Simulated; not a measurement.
**GeSi: molecular dynamics (part 4 of 4)**

The same run, continued: GeSi (P6₃mc, 16 atoms in the cell); DFT, r2SCAN, plane waves, PAW; cutoff 500 eV, 3×3×2 k-mesh, Fermi–Dirac smearing of 0.026 eV. The structure was built on a prototype by a generator. The run did not end well. The geometry comes from this level: r2SCAN. It belongs to a series of runs on one base structure; here: npt_langevin at 300 K.

Geometry of the input (Å; fractional positions):
```
7.8129  0.0000  0.0000
-3.9064  6.7661  0.0000
0.0000  0.0000  6.4478
Ge 0.1667  0.3333  0.0004
Ge 0.3333  0.1667  0.5004
Si 0.1667  0.3333  0.3746
Si 0.3333  0.1667  0.8746
Ge 0.1667  0.8333  0.0004
Ge 0.3333  0.6667  0.5004
Si 0.1667  0.8333  0.3746
Si 0.3333  0.6667  0.8746
Ge 0.6667  0.3333  0.0004
Ge 0.8333  0.1667  0.5004
Si 0.6667  0.3333  0.3746
Si 0.8333  0.1667  0.8746
Ge 0.6667  0.8333  0.0004
Ge 0.8333  0.6667  0.5004
Si 0.6667  0.8333  0.3746
Si 0.8333  0.6667  0.8746
```

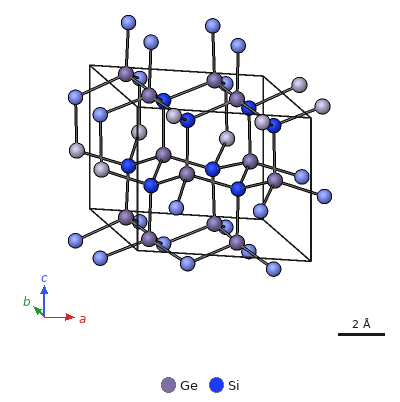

*The geometry at step 24 of the log (ball-and-stick view of the cell of the calculation, seen slightly off an axis; neighbours outside the cell are drawn fainter).*

Trajectory as extended XYZ, continued:
```
16
Lattice="7.8205 0.0000 0.0000 -3.9102 6.7727 0.0000 0.0000 0.0000 6.4541" Properties=species:S:1:pos:R:3:forces:R:3 step=19 time_fs=19.0 energy=-39534.97941 temperature=135.1 pressure_GPa=0.06
Ge   -0.0556    2.2599   -0.0285    0.6679   0.3777   0.2992
Ge    1.9424    1.1290    3.2727    0.7696  -0.2901  -0.3417
Si    0.0315    2.1865    2.4038   -0.2458   0.8114  -0.0690
Si    1.9529    1.1565    5.6816   -0.2409  -0.3781  -0.0213
Ge   -1.9694    5.6231    0.0075   -0.2890   0.3254  -1.0503
Ge    0.0057    4.5055    3.2130   -0.1662  -0.6040   0.0816
Si   -1.8839    5.6545    2.3178   -0.5986   0.0766   1.3955
Si   -0.0013    4.5631    5.6425    0.0164  -0.4039  -0.1372
Ge    3.8924    2.3019    0.0283    0.0889  -0.4081   0.0342
Ge    5.8967    1.1384    3.2404   -0.1266  -0.6987   0.2054
Si    3.9514    2.2644    2.4471   -0.5014  -0.1966  -0.0631
Si    5.8530    1.1255    5.7049   -0.3794  -0.1286  -0.6643
Ge    2.0105    5.6110   -0.0232   -0.8149   0.4049   0.5853
Ge    3.9136    4.5222    3.1683    0.8110   0.0220   0.1988
Si    1.9583    5.5639    2.4334   -0.0776   1.0017  -0.4395
Si    3.8547    4.4969    5.5789    1.0865   0.0882  -0.0137
16
Lattice="7.8203 0.0000 0.0000 -3.9101 6.7725 0.0000 0.0000 0.0000 6.4539" Properties=species:S:1:pos:R:3:forces:R:3 step=20 time_fs=20.0 energy=-39534.96230 temperature=125.6 pressure_GPa=0.07
Ge   -0.0571    2.2606   -0.0302    0.6763   0.3760   0.3163
Ge    1.9420    1.1289    3.2743    0.8053  -0.2964  -0.3398
Si    0.0348    2.1852    2.4024   -0.2890   0.8196  -0.0668
Si    1.9529    1.1586    5.6843   -0.2487  -0.3999  -0.0434
Ge   -1.9703    5.6223    0.0068   -0.2883   0.3398  -1.0631
Ge    0.0056    4.5049    3.2121   -0.1684  -0.6271   0.0926
Si   -1.8810    5.6543    2.3156   -0.6256   0.0845   1.4123
Si   -0.0025    4.5628    5.6421    0.0388  -0.3875  -0.1417
Ge    3.8916    2.3038    0.0294    0.0981  -0.4063   0.0446
Ge    5.8977    1.1379    3.2409   -0.1195  -0.6979   0.1938
Si    3.9526    2.2672    2.4499   -0.5084  -0.2491  -0.0878
Si    5.8516    1.1263    5.7057   -0.3824  -0.1458  -0.6695
Ge    2.0132    5.6098   -0.0246   -0.8549   0.4163   0.5946
Ge    3.9140    4.5214    3.1660    0.8200   0.0637   0.1995
Si    1.9569    5.5609    2.4332   -0.0543   1.0299  -0.4516
Si    3.8544    4.4969    5.5743    1.1011   0.0803   0.0099
16
Lattice="7.8203 0.0000 0.0000 -3.9101 6.7726 0.0000 0.0000 0.0000 6.4539" Properties=species:S:1:pos:R:3:forces:R:3 step=21 time_fs=21.0 energy=-39534.94706 temperature=130.6 pressure_GPa=0.08
Ge   -0.0587    2.2615   -0.0320    0.6863   0.3677   0.3304
Ge    1.9416    1.1291    3.2758    0.8363  -0.3027  -0.3318
Si    0.0378    2.1844    2.4004   -0.3302   0.8233  -0.0583
Si    1.9534    1.1608    5.6876   -0.2636  -0.4208  -0.0729
Ge   -1.9714    5.6221    0.0058   -0.2768   0.3486  -1.0632
Ge    0.0056    4.5044    3.2111   -0.1694  -0.6505   0.1082
Si   -1.8782    5.6540    2.3146   -0.6524   0.0948   1.4100
Si   -0.0030    4.5619    5.6417    0.0535  -0.3598  -0.1457
Ge    3.8908    2.3057    0.0306    0.1147  -0.3989   0.0540
Ge    5.8988    1.1376    3.2414   -0.1108  -0.6985   0.1828
Si    3.9537    2.2695    2.4527   -0.5126  -0.2963  -0.1126
Si    5.8506    1.1269    5.7066   -0.3880  -0.1612  -0.6741
Ge    2.0161    5.6088   -0.0257   -0.8935   0.4258   0.6024
Ge    3.9145    4.5207    3.1638    0.8297   0.0995   0.2013
Si    1.9559    5.5579    2.4333   -0.0337   1.0620  -0.4670
Si    3.8547    4.4975    5.5697    1.1106   0.0672   0.0364
16
Lattice="7.8204 0.0000 0.0000 -3.9102 6.7726 0.0000 0.0000 0.0000 6.4540" Properties=species:S:1:pos:R:3:forces:R:3 step=22 time_fs=22.0 energy=-39534.93308 temperature=128.1 pressure_GPa=0.08
Ge   -0.0601    2.2622   -0.0338    0.6978   0.3595   0.3419
Ge    1.9414    1.1293    3.2774    0.8585  -0.3090  -0.3230
Si    0.0408    2.1838    2.3980   -0.3697   0.8220  -0.0440
Si    1.9541    1.1629    5.6911   -0.2817  -0.4391  -0.1047
Ge   -1.9723    5.6220    0.0047   -0.2610   0.3569  -1.0501
Ge    0.0058    4.5039    3.2101   -0.1643  -0.6760   0.1244
Si   -1.8750    5.6535    2.3145   -0.6831   0.1100   1.3900
Si   -0.0034    4.5608    5.6412    0.0679  -0.3323  -0.1479
Ge    3.8899    2.3077    0.0317    0.1352  -0.3899   0.0645
Ge    5.8997    1.1375    3.2417   -0.1003  -0.6995   0.1716
Si    3.9541    2.2718    2.4555   -0.5097  -0.3418  -0.1393
Si    5.8497    1.1274    5.7074   -0.3962  -0.1750  -0.6790
Ge    2.0190    5.6079   -0.0269   -0.9295   0.4338   0.6101
Ge    3.9152    4.5202    3.1615    0.8414   0.1312   0.2075
Si    1.9553    5.5549    2.4334   -0.0190   1.0987  -0.4832
Si    3.8556    4.4986    5.5654    1.1139   0.0506   0.0610
16
Lattice="7.8206 0.0000 0.0000 -3.9103 6.7729 0.0000 0.0000 0.0000 6.4542" Properties=species:S:1:pos:R:3:forces:R:3 step=23 time_fs=23.0 energy=-39534.92176 temperature=141.7 pressure_GPa=0.09
Ge   -0.0615    2.2628   -0.0355    0.7059   0.3537   0.3514
Ge    1.9417    1.1292    3.2791    0.8695  -0.3135  -0.3160
Si    0.0435    2.1835    2.3959   -0.4001   0.8154  -0.0311
Si    1.9550    1.1652    5.6945   -0.2970  -0.4576  -0.1325
Ge   -1.9730    5.6219    0.0033   -0.2452   0.3688  -1.0237
Ge    0.0060    4.5033    3.2091   -0.1508  -0.6995   0.1426
Si   -1.8715    5.6525    2.3153   -0.7181   0.1291   1.3513
Si   -0.0038    4.5600    5.6408    0.0863  -0.3098  -0.1493
Ge    3.8893    2.3100    0.0329    0.1534  -0.3884   0.0729
Ge    5.9008    1.1374    3.2420   -0.0980  -0.6990   0.1590
Si    3.9538    2.2739    2.4583   -0.4951  -0.3851  -0.1634
Si    5.8488    1.1278    5.7081   -0.4011  -0.1870  -0.6805
Ge    2.0221    5.6071   -0.0283   -0.9609   0.4380   0.6126
Ge    3.9161    4.5198    3.1591    0.8497   0.1597   0.2164
Si    1.9549    5.5521    2.4330   -0.0062   1.1325  -0.4939
Si    3.8574    4.4992    5.5612    1.1078   0.0426   0.0840
16
Lattice="7.8217 0.0000 0.0000 -3.9109 6.7738 0.0000 0.0000 0.0000 6.4551" Properties=species:S:1:pos:R:3:forces:R:3 step=24 time_fs=24.0 energy=-39534.91317 temperature=142.3 pressure_GPa=0.05
Ge   -0.0631    2.2637   -0.0369    0.7113   0.3465   0.3584
Ge    1.9423    1.1293    3.2810    0.8719  -0.3195  -0.3070
Si    0.0457    2.1838    2.3942   -0.4225   0.8060  -0.0197
Si    1.9560    1.1681    5.6985   -0.3138  -0.4779  -0.1604
Ge   -1.9739    5.6226    0.0017   -0.2257   0.3807  -0.9865
Ge    0.0064    4.5032    3.2086   -0.1360  -0.7211   0.1622
Si   -1.8684    5.6516    2.3171   -0.7515   0.1517   1.2979
Si   -0.0040    4.5597    5.6409    0.1019  -0.2870  -0.1488
Ge    3.8890    2.3129    0.0344    0.1721  -0.3925   0.0796
Ge    5.9028    1.1375    3.2425   -0.1019  -0.6965   0.1498
Si    3.9534    2.2756    2.4612   -0.4735  -0.4220  -0.1853
Si    5.8482    1.1285    5.7095   -0.4012  -0.2003  -0.6815
Ge    2.0255    5.6068   -0.0294   -0.9851   0.4414   0.6089
Ge    3.9177    4.5196    3.1569    0.8469   0.1872   0.2246
Si    1.9546    5.5505    2.4327    0.0146   1.1577  -0.5003
Si    3.8601    4.4998    5.5576    1.0925   0.0456   0.1081
16
Lattice="7.8239 0.0000 0.0000 -3.9119 6.7757 0.0000 0.0000 0.0000 6.4569" Properties=species:S:1:pos:R:3:forces:R:3 step=25 time_fs=25.0 energy=-39534.90606 temperature=134.2 pressure_GPa=-0.02
Ge   -0.0649    2.2649   -0.0382    0.7147   0.3379   0.3623
Ge    1.9434    1.1298    3.2833    0.8659  -0.3277  -0.2974
Si    0.0481    2.1851    2.3929   -0.4447   0.7906  -0.0065
Si    1.9575    1.1712    5.7033   -0.3353  -0.4957  -0.1894
Ge   -1.9751    5.6246    0.0000   -0.2035   0.3879  -0.9498
Ge    0.0071    4.5040    3.2087   -0.1283  -0.7362   0.1761
Si   -1.8662    5.6515    2.3191   -0.7759   0.1715   1.2480
Si   -0.0042    4.5600    5.6417    0.1140  -0.2651  -0.1445
Ge    3.8888    2.3162    0.0360    0.1948  -0.3944   0.0862
Ge    5.9054    1.1379    3.2433   -0.1022  -0.6920   0.1391
Si    3.9532    2.2772    2.4645   -0.4480  -0.4540  -0.2091
Si    5.8478    1.1290    5.7113   -0.3973  -0.2114  -0.6775
Ge    2.0289    5.6071   -0.0303   -1.0054   0.4452   0.6000
Ge    3.9198    4.5197    3.1554    0.8376   0.2169   0.2287
Si    1.9545    5.5501    2.4324    0.0397   1.1778  -0.5017
Si    3.8635    4.5012    5.5547    1.0738   0.0485   0.1356
16
Lattice="7.8262 0.0000 0.0000 -3.9131 6.7776 0.0000 0.0000 0.0000 6.4588" Properties=species:S:1:pos:R:3:forces:R:3 step=26 time_fs=26.0 energy=-39534.89965 temperature=140.1 pressure_GPa=-0.10
Ge   -0.0671    2.2661   -0.0396    0.7215   0.3307   0.3625
Ge    1.9446    1.1303    3.2854    0.8541  -0.3340  -0.2890
Si    0.0504    2.1874    2.3913   -0.4654   0.7655   0.0119
Si    1.9589    1.1743    5.7079   -0.3599  -0.5117  -0.2169
Ge   -1.9761    5.6271   -0.0017   -0.1832   0.3909  -0.9190
Ge    0.0079    4.5046    3.2091   -0.1236  -0.7414   0.1855
Si   -1.8645    5.6518    2.3209   -0.7956   0.1864   1.2057
Si   -0.0040    4.5606    5.6426    0.1206  -0.2455  -0.1387
Ge    3.8885    2.3195    0.0377    0.2190  -0.3946   0.0885
Ge    5.9081    1.1385    3.2442   -0.0987  -0.6862   0.1250
Si    3.9530    2.2785    2.4677   -0.4221  -0.4833  -0.2309
Si    5.8473    1.1297    5.7127   -0.3945  -0.2234  -0.6692
Ge    2.0320    5.6076   -0.0310   -1.0183   0.4492   0.5859
Ge    3.9217    4.5196    3.1541    0.8277   0.2486   0.2274
Si    1.9544    5.5502    2.4320    0.0644   1.1944  -0.4983
Si    3.8669    4.5026    5.5518    1.0540   0.0543   0.1697
16
Lattice="7.8281 0.0000 0.0000 -3.9141 6.7793 0.0000 0.0000 0.0000 6.4604" Properties=species:S:1:pos:R:3:forces:R:3 step=27 time_fs=27.0 energy=-39534.89423 temperature=138.6 pressure_GPa=-0.16
Ge   -0.0693    2.2671   -0.0410    0.7305   0.3279   0.3637
Ge    1.9459    1.1306    3.2872    0.8386  -0.3361  -0.2820
Si    0.0525    2.1900    2.3894   -0.4806   0.7341   0.0315
Si    1.9602    1.1777    5.7121   -0.3835  -0.5341  -0.2438
Ge   -1.9768    5.6291   -0.0036   -0.1645   0.3970  -0.8851
Ge    0.0088    4.5050    3.2091   -0.1168  -0.7433   0.1982
Si   -1.8627    5.6517    2.3228   -0.8169   0.2015   1.1571
Si   -0.0033    4.5610    5.6433    0.1234  -0.2275  -0.1361
Ge    3.8879    2.3223    0.0395    0.2429  -0.3868   0.0863
Ge    5.9107    1.1392    3.2450   -0.0970  -0.6801   0.1093
Si    3.9526    2.2796    2.4704   -0.3962  -0.5115  -0.2481
Si    5.8465    1.1311    5.7138   -0.3940  -0.2443  -0.6606
Ge    2.0347    5.6081   -0.0316   -1.0228   0.4554   0.5670
Ge    3.9235    4.5192    3.1527    0.8148   0.2802   0.2219
Si    1.9541    5.5503    2.4311    0.0916   1.2086  -0.4905
Si    3.8702    4.5039    5.5482    1.0304   0.0590   0.2112
16
Lattice="7.8296 0.0000 0.0000 -3.9148 6.7807 0.0000 0.0000 0.0000 6.4616" Properties=species:S:1:pos:R:3:forces:R:3 step=28 time_fs=28.0 energy=-39534.89078 temperature=134.1 pressure_GPa=-0.22
Ge   -0.0711    2.2680   -0.0425    0.7346   0.3250   0.3684
Ge    1.9472    1.1307    3.2888    0.8169  -0.3315  -0.2768
Si    0.0543    2.1928    2.3874   -0.4890   0.7001   0.0512
Si    1.9611    1.1814    5.7157   -0.4015  -0.5634  -0.2694
Ge   -1.9774    5.6306   -0.0057   -0.1419   0.4059  -0.8446
Ge    0.0097    4.5054    3.2091   -0.1061  -0.7442   0.2114
Si   -1.8609    5.6514    2.3251   -0.8372   0.2143   1.0987
Si   -0.0023    4.5608    5.6441    0.1226  -0.2044  -0.1371
Ge    3.8871    2.3248    0.0409    0.2673  -0.3766   0.0875
Ge    5.9130    1.1398    3.2455   -0.1000  -0.6708   0.0909
Si    3.9518    2.2811    2.4729   -0.3652  -0.5468  -0.2678
Si    5.8458    1.1327    5.7141   -0.3949  -0.2685  -0.6497
Ge    2.0373    5.6084   -0.0322   -1.0209   0.4618   0.5431
Ge    3.9253    4.5187    3.1512    0.7984   0.3161   0.2140
Si    1.9540    5.5504    2.4297    0.1166   1.2187  -0.4770
Si    3.8736    4.5048    5.5442    1.0004   0.0643   0.2571
```

What the run reported:

```tsv
quantity	value
outcome	stopped at the time limit
mean temperature over the second half	141 K
trajectory	28 steps, 28 fs
ensemble	npt_langevin
temperature in the input	300 K
time step	1.0 fs
space group of the start (tolerance 0.01 Å)	P6₃mc (186)
wall time	7.6 min (CPU time 30 min)
peak memory	2 GiB
```

Diagnosis:

The run was cut off by its time limit, so the output is incomplete.

Hardware: 4 threads of Arm Neoverse V1. The host was shared, and the program was a development build.
